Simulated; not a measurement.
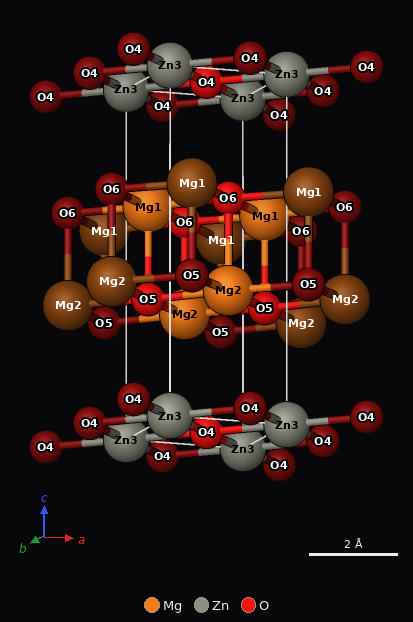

The structure (ball-and-stick view of the cell of the calculation, seen at an oblique angle; neighbours outside the cell are drawn fainter; atoms are numbered from 1 in the order of the input). An atom can appear more than once, as a periodic image.

## Band-structure calculation of Mg₂ZnO₃

The run: band-structure calculation of Mg₂ZnO₃ (P-4m2, 6 atoms in the cell). Method and program: DFT, r2SCAN+rVV10, plane waves, PAW, no spin polarisation.

The structure was built on a prototype by a generator; it need not be a known phase. The geometry comes from this level: r2scan-rvv10. Figures and captions count atoms from 1; the log counts them from 0 in places.

The program's output
```
scf.n_extra_bands = 5 over 25 filled bands (N_el = 50.0): the run solves 30 bands
Engine: dft, aarch64-unknown-linux-gnu
Pseudopotentials: kind: paw
Pseudopotential: Mg, paw, valence charge 10, recommended cutoff 500 eV (meta_gga), Mg.paw
Pseudopotential: Zn, paw, valence charge 12, recommended cutoff 500 eV (meta_gga), Zn.paw
Pseudopotential: O, paw, valence charge 6, recommended cutoff 500 eV (meta_gga), O.paw
Functional definition: r2SCAN+rVV10
  parameter k0 = 0.174
  parameter k1 = 0.065
  parameter a1 = 4.9479
  exchange = r2scan_x(k0 = k0, k1 = k1, a1 = a1)
  correlation = r2scan_c + rvv10(11.95, 0.0093)
Crystal: 6 atoms, lattice volume = 66.414 Å³
Basis set: ecut = 500 eV, 1701 PW (Γ), exchange–correlation on 96×96×288 points (64 copies of the dense FFT grid, shifted against one another)
Bands: 30, of which v1, the nominal top of the filled ones, is band 25 counted from 1 (24 counted from 0)
Symmetry: 8 space group operations
Space group: P-4m2 (ITA 115), of the structure as read, at distance tolerance 4.0e-5 Å
k-points: 63 of 400 (time reversal used)
Non-local potential: Mg, projectors of the file, l = 0: 3, l = 1: 2, l = 2: 1
Non-local potential: Zn, projectors of the file, l = 0: 2, l = 1: 2, l = 2: 3, l = 3: 1
Non-local potential: O, projectors of the file, l = 0: 2, l = 1: 2, l = 2: 1
PAW form: soft (Blöchl's): semilocal exchange-correlation on the pseudo side does not see the compensation charge
rVV10 density: all electrons in the spheres
PAW frozen core: Mg, regenerated for the run's functional (the file was generated under x = pbe(κ = 0.804, μ = 0.2195149727645171), c = pbe(β = 0.06672455060314922))
PAW frozen core: Zn, regenerated for the run's functional (the file was generated under x = pbe(κ = 0.804, μ = 0.2195149727645171), c = pbe(β = 0.06672455060314922))
PAW frozen core: O, regenerated for the run's functional (the file was generated under x = pbe(κ = 0.804, μ = 0.2195149727645171), c = pbe(β = 0.06672455060314922))
PAW one-centre angular grid: Mg, 302 points (default); XC on 224 Gauss nodes
PAW one-centre angular grid: Zn, 590 points (default); XC on 261 of its mesh's 2673 points in the sphere
PAW one-centre angular grid: O, 302 points (default); XC on 160 Gauss nodes
Initial density: superposition of atomic densities (neutral atoms: chi_scale 0, normalization atom), corrected by the library's trained network
Initial wavefunctions: pseudopotential atomic-orbital guess
Functional: x = r2scan, c = r2scan + rvv10(b = 11.95, C = 0.0093); τ floored in thin density (d = 2e-4 eV/Å³)
SCF iter   1: F=—  HF=-8886.856532 eV  |F-HF|=—  |Δ(HF+E_count)|=         —  Δρ=1.50e-2  dr2=9.71e-2  dr2_τ=1.78e-1  ethr=1.77e-3  ⟨swp⟩=6.2  Hψ=8601  notcnv=0
preconditioner: auto → Resta (q_TF=auto, 2.602 Å⁻¹)  ε∞=4.4  [insulator: Δε(μ)=1.366 eV  Ē_g=14.330 eV  σ=0.030 eV  W_gap=1.00  n_scr=18 (ndim 8)  ℏωp=26.6 eV  f_vac=0.021  D(μ)=0.00/eV (n_scr^D=0)  ε∞_Penn≈4.4]
SCF iter   2: F=—  HF=-8887.022372 eV  |F-HF|=—  |Δ(HF+E_count)|=   1.66e-1  Δρ=4.99e-3  dr2=1.70e-2  dr2_τ=1.02e-3  ethr=1.94e-4  ⟨swp⟩=2.5  Hψ=3826  notcnv=0  defer=62
SCF iter   3: F=—  HF=-8887.018718 eV  |F-HF|=—  |Δ(HF+E_count)|=   3.65e-3  Δρ=3.65e-3  dr2=7.62e-3  dr2_τ=2.86e-4  ethr=3.40e-5  ⟨swp⟩=2.0  Hψ=2963  notcnv=0  defer=62
SCF iter   4: F=—  HF=-8887.016998 eV  |F-HF|=—  |Δ(HF+E_count)|=   1.72e-3  Δρ=8.39e-4  dr2=8.18e-4  dr2_τ=6.09e-5  ethr=1.52e-5  ⟨swp⟩=2.0  Hψ=2898  notcnv=0  defer=62
SCF iter   5: F=—  HF=-8887.016847 eV  |F-HF|=—  |Δ(HF+E_count)|=   1.51e-4  Δρ=4.56e-4  dr2=1.81e-4  dr2_τ=1.59e-5  ethr=1.64e-6  ⟨swp⟩=2.0  Hψ=3130  notcnv=0  defer=62
SCF iter   6: F=—  HF=-8887.016817 eV  |F-HF|=—  |Δ(HF+E_count)|=   3.01e-5  Δρ=1.94e-4  dr2=3.59e-5  dr2_τ=1.73e-6  ethr=3.62e-7  ⟨swp⟩=2.0  Hψ=2861  notcnv=0  defer=62
SCF iter   7: F=—  HF=-8887.016806 eV  |F-HF|=—  |Δ(HF+E_count)|=   1.10e-5  Δρ=4.65e-5  dr2=1.07e-6  dr2_τ=7.21e-8  ethr=7.17e-8  ⟨swp⟩=2.0  Hψ=2599  notcnv=0  defer=62
SCF iter   8: F=—  HF=-8887.016807 eV  |F-HF|=—  |Δ(HF+E_count)|=   8.24e-7  Δρ=1.49e-5  dr2=1.73e-7  dr2_τ=9.78e-9  ethr=2.14e-9  ⟨swp⟩=2.0  Hψ=2855  notcnv=0  defer=62
SCF iter   9: F=-8887.016807 eV  HF=-8887.016807 eV  |F-HF|=3.03e-8  |Δ(HF+E_count)|=   2.64e-9  Δρ=9.25e-6  dr2=3.62e-8  dr2_τ=6.31e-9  ethr=2.00e-10  ⟨swp⟩=9.2  Hψ=8144  notcnv=0
SCF 1 converged in 9 iterations: F = -8887.016807 eV  dr2 = 3.62e-8
  greatest PAW one-centre occupation: 1.000 electrons in one spin orbital (limit 2), on the Mg atom at site 1 (counted from 0), in its partial waves of l = 0
```

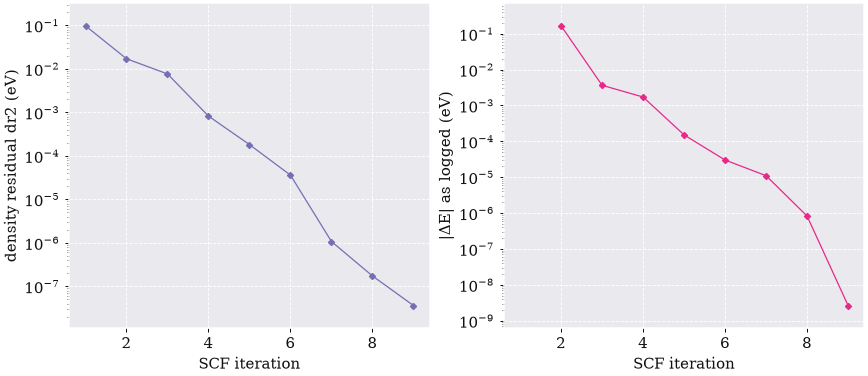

Convergence of the self-consistent field: density residual dr2 and size of the energy change against the SCF iteration. The residual falls at every step.

```
NSCF: frozen V_eff on 6 k-points
SCF converged after 9 iterations
Free energy (F): -8887.016807 eV
Harris-Foulkes:  -8887.016807 eV  (|F-HF|=3.03e-8)
Internal energy: -8887.016807 eV  (E = F + TS)
E sigma→0 (E₀):  -8887.016807 eV
Fermi energy:    7.914937 eV
--- Per-component energies (eV) ---
  E_band       = -653.057957
  E_kinetic    = 817.991447
  E_local      = -5739.700167  (includes V_loc(G=0)·N_el)
  E_nonlocal   = 956.187494
  E_hartree    = 2174.936801
  E_xc         = -399.088719
  E_vxc        = -453.431738  (∫ρ·V_xc dr)
  E_paw        = -2925.971562  (= ΣΔE_a)
  E_vpaw       = -612.952998  (= ΣTr[D̂ρ^β])
  E_aug_tail   = 0.002331  (compensation charges beyond the density's cutoff)
  E_vtau       = 28.978188  (kinetic-family band-sum trace: ∫τ·v_τ [+ j·A + Jᵃ·Aᵃ] dr)
  E_ewald      = -3771.043574
  E_core_change = -0.330858  (= ΣΔE_core)
  E_smearing   = -0.000000  (= −TS)
  E_closure    = 0.000000  (closes the sum)
  Σ components = -8887.016807   (vs F -8887.016807, Δ=0.00e0)
--- Forces (eV/Å), atoms counted from 1 ---
  atom   1  Mg     0.00000000     0.00000000    -0.00059541
  atom   2  Mg     0.00000000     0.00000000     0.00059541
  atom   3  Zn    -0.00000000     0.00000000     0.00000000
  atom   4  O     -0.00000000     0.00000000     0.00000000
  atom   5  O      0.00000000     0.00000000    -0.00210405
  atom   6  O      0.00000000     0.00000000     0.00210405
  max |Σ_I F_I| component: 2.93e-18 eV/Å
--- Stress (GPa, compression-positive) ---
        0.023106       0.000000       0.000000
        0.000000       0.023106       0.000000
        0.000000       0.000000      -0.004035
  P = ⅓ Tr σ = 0.0141 GPa (0.141 kbar)
--- Band table (eV; the first three rows and the last of 63) ---
  k-point 0: bands = ["-68.5960", "-68.5893", "-33.8198", "-33.7745", "-33.6476", "-33.6476", "-33.6309", "-33.6309", "-12.2711", "-11.5540", "-10.7835", "1.0943", "1.2535", "1.5101", "1.5101", "1.7695", "2.8950", "3.1262", "4.6901", "4.6901", "5.5794", "5.5794", "5.8546", "6.1676", "6.1676", "8.4368", "12.5808", "13.5077", "17.9274", "17.9977"]
  k-point 1: bands = ["-68.5960", "-68.5893", "-33.8198", "-33.7745", "-33.6476", "-33.6476", "-33.6309", "-33.6309", "-12.2669", "-11.5643", "-10.7771", "1.0942", "1.2698", "1.5101", "1.5101", "1.7695", "2.5162", "3.7002", "4.6910", "4.6910", "5.4790", "5.5764", "5.5764", "6.1697", "6.1697", "8.7558", "11.9130", "14.3202", "16.9117", "17.9710"]
  k-point 2: bands = ["-68.5961", "-68.5893", "-33.8198", "-33.7745", "-33.6476", "-33.6476", "-33.6309", "-33.6309", "-12.2626", "-11.5746", "-10.7708", "1.0942", "1.2882", "1.5100", "1.5100", "1.7695", "2.3393", "4.2486", "4.6920", "4.6920", "4.9546", "5.5735", "5.5735", "6.1718", "6.1718", "9.0888", "11.4419", "15.2046", "16.0037", "18.0005"]
  k-point 62: bands = ["-68.5826", "-68.5826", "-33.7848", "-33.7848", "-33.7123", "-33.7058", "-33.6876", "-33.6812", "-11.1602", "-10.1377", "-10.1377", "1.2338", "1.2338", "1.3862", "1.9752", "1.9752", "2.0812", "2.5109", "2.7476", "2.7852", "3.9732", "4.0490", "5.3935", "5.5488", "5.5488", "11.1392", "14.7620", "15.6290", "15.6290", "17.6511"]
```

File bands.tsv
```
# k_distance	band_0	band_1	band_2	band_3	band_4	band_5	band_6	band_7	band_8	band_9	band_10	band_11	band_12	band_13	band_14	band_15	band_16	band_17	band_18	band_19	band_20	band_21	band_22	band_23	band_24	band_25	band_26	band_27	band_28	band_29
# fermi_ev = 7.914937
# lock_threshold_ev = 1e-6
# [0, 0, 0] at k_distance = 0.000000
# [0, 0.5, 0] at k_distance = 1.102662
# [0.5, 0.5, 0] at k_distance = 2.205324
# [0, 0, 0.5] at k_distance = 3.811303
# [0, 0.5, 0.5] at k_distance = 4.913965
# [0.5, 0.5, 0.5] at k_distance = 6.016627
# levels_relative_to = fermi_ev
# free_energy_ev = -8887.016807
# largest_residual_norms_ev = 2.065e-3 2.477e-3 5.680e-4 1.600e-3 7.647e-4 6.224e-4 9.849e-4 8.824e-4 3.592e-3 1.278e-3 2.704e-3 5.180e-4 2.551e-4 2.955e-4 1.132e-3 1.440e-3 1.317e-3 9.868e-4 1.248e-3 2.202e-3 1.613e-3 1.823e-3 1.577e-3 1.556e-3 1.627e-3 6.533e-4 7.004e-4 1.283e-3 1.183e-3 1.325e-3
0.000000	-76.510983	-76.504247	-41.734776	-41.689394	-41.562492	-41.562492	-41.545843	-41.545843	-20.186015	-19.468984	-18.698461	-6.820664	-6.661396	-6.404861	-6.404861	-6.145455	-5.019925	-4.788701	-3.224864	-3.224864	-2.335546	-2.335546	-2.060350	-1.747326	-1.747326	0.521912	4.665869	5.592761	10.012445	10.082776
1.102662	-76.502536	-76.502513	-41.711786	-41.711269	-41.627161	-41.621183	-41.547008	-41.540964	-19.309355	-18.394005	-18.382485	-8.662777	-7.614682	-7.187798	-6.430130	-6.369068	-5.723498	-5.624861	-5.045469	-2.840624	-2.678157	-2.263765	-2.051580	-2.026522	-0.584324	3.560498	5.826625	6.127460	8.039767	9.694502
2.205324	-76.497558	-76.497558	-41.699785	-41.699785	-41.627204	-41.620770	-41.602517	-41.596101	-19.075094	-18.052717	-18.052717	-6.681860	-6.681860	-6.534860	-5.937727	-5.937727	-5.833783	-5.404407	-5.148045	-5.101134	-3.953909	-3.948200	-2.454873	-2.370277	-2.370277	3.125336	7.400194	7.773122	7.773122	9.361076
3.811303	-76.510990	-76.504249	-41.734773	-41.689398	-41.562489	-41.562489	-41.545843	-41.545843	-20.177576	-19.489511	-18.685728	-6.820777	-6.626766	-6.404895	-6.404895	-6.145467	-5.575682	-3.666325	-3.222928	-3.222928	-2.960365	-2.341458	-2.341458	-1.743158	-1.743158	1.173815	3.526959	7.289659	8.088738	10.085536
4.913965	-76.502541	-76.502518	-41.711789	-41.711271	-41.627161	-41.621183	-41.547008	-41.540964	-19.308956	-18.393966	-18.383117	-8.665931	-7.614689	-7.169343	-6.476715	-6.369054	-5.712099	-5.640642	-4.911627	-3.036619	-2.832104	-2.051584	-2.033377	-2.026524	-0.584323	3.848200	5.554717	5.832231	8.922203	9.456554
6.016627	-76.497558	-76.497558	-41.699786	-41.699786	-41.627205	-41.620771	-41.602522	-41.596105	-19.075151	-18.052684	-18.052684	-6.681174	-6.681174	-6.528694	-5.939776	-5.939776	-5.833776	-5.404021	-5.167293	-5.129734	-3.941742	-3.865945	-2.521464	-2.366121	-2.366121	3.224260	6.847027	7.714058	7.714058	9.736130
```

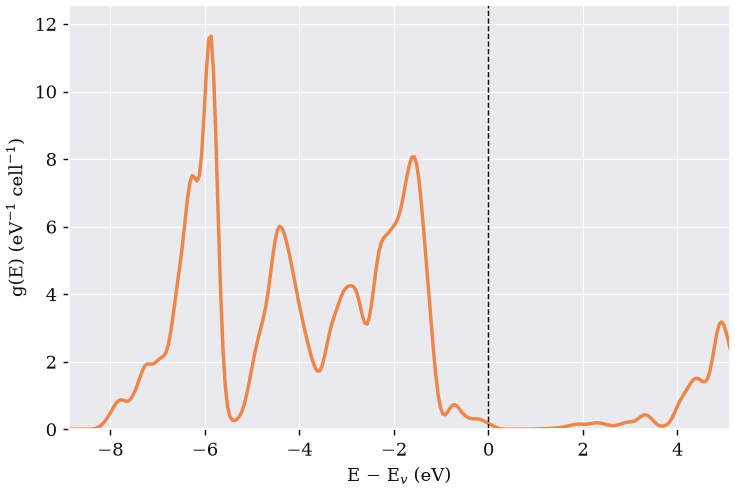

Density of states (the curve is built from the levels of the k mesh with Gaussians 0.3 eV wide, which also blur the band edges), with energies from the valence-band top. There is a gap of 1.11 eV on the k-point mesh. Small ripples come from the finite k-point mesh.

The run was set up as follows.

Input
```yaml
crystal:
  lattice:
    - [2.8490984095, 0.0, 0.0]
    - [0.0, 2.8490984095, 0.0]
    - [0.0, 0.0, 8.1816843341]
  atoms:
    - { symbol: Mg, position: [0.0, 0.5, 0.6298180565] }
    - { symbol: Mg, position: [0.5, 0.0, 0.3701819435] }
    - { symbol: Zn, position: [0.0, 0.0, 0.0] }
    - { symbol: O, position: [0.5, 0.5, 0.0] }
    - { symbol: O, position: [0.0, 0.5, 0.3661451789] }
    - { symbol: O, position: [0.5, 0.0, 0.6338548211] }
kpoints:
  mp_grid: { grid: [10, 10, 4] }
  band_path:
    path:
      - [0.0, 0.0, 0.0]
      - [0.0, 0.5, 0.0]
      - [0.5, 0.5, 0.0]
      - [0.0, 0.0, 0.5]
      - [0.0, 0.5, 0.5]
      - [0.5, 0.5, 0.5]
    npoints: 1
hamiltonian:
  xc: r2scan
  dispersion: rvv10
scf:
  occupations: { method: fermi_dirac, width: 0.03 }
  n_extra_bands: 5
output:
  forces: true
  stress: true
  eigenvalues: true
```

Run as:
```bash
dft run input.yaml --threads 2 --pin off --max-ram 2211MiB --backend cpu --events-out ev --progress --plain --runs-dir out
```

Summary

```json
{"quantity": "outcome", "value": "converged"}
{"quantity": "space group (tolerance 0.01 Å)", "value": "P-4m2 (115)"}
{"quantity": "electrons treated", "value": "50"}
{"quantity": "free energy", "value": "−8887.0168 eV"}
{"quantity": "Fermi energy", "value": "7.915 eV"}
{"quantity": "gap on the k-point mesh", "value": "1.11 eV"}
{"quantity": "pressure", "value": "0.01 GPa"}
{"quantity": "largest force (length of the vector)", "value": "0.002 eV/Å"}
{"quantity": "hardware", "value": "2 threads of Arm Neoverse V2, 24 GiB of memory available, shared host"}
{"quantity": "wall time", "value": "20 s (CPU time 39 s)"}
{"quantity": "peak memory", "value": "0.55 GiB"}
```
